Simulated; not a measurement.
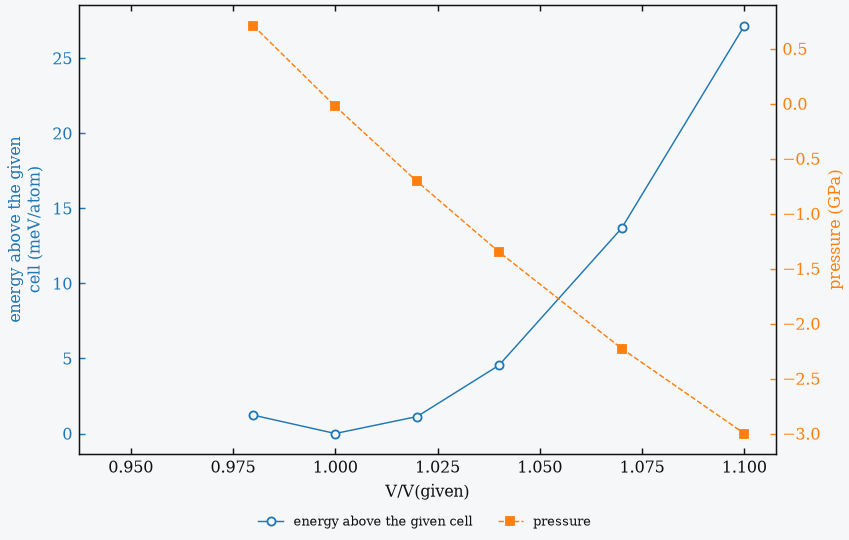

The plot gives the computed energy above the given cell and pressure against V/V(given) for SrSi, space group Pm-3m (No. 221) (cell built by us, not taken from a database).

Cell as given: a = 3.809 Å, b = 3.809 Å, c = 3.809 Å, α = 90.00°, β = 90.00°, γ = 90.00°; 2 atoms.

Computed with an electronic-structure code: plane-wave density functional theory, PAW datasets, Gaussian smearing 0.05 eV: equation of state, the given cell scaled in volume with shape and atoms relaxed at each volume (as far as symmetry leaves them free); third-order Birch-Murnaghan fit. Level: PBE, no spin polarisation.

PAW set soft_2; wave cutoff 420 eV; k mesh 10×10×10.

V(given) is 27.63 Å³/atom.

The points at V/V(given) 0.945 and 0.960 are left out of the plot. What values does the calculation give there?

```tsv
V/V(given)	energy above the given cell (meV/atom)	pressure (GPa)
0.945	9.54	2.170
0.960	4.94	1.506
```

Timing: 8 of the runs behind this (PBE single point; inputs of 2 atoms) took 1.1 to 7.6 s of wall time each (median 1.3 s), on 2 threads of Arm Neoverse V2. The hosts were shared with other jobs. The program was a development build.
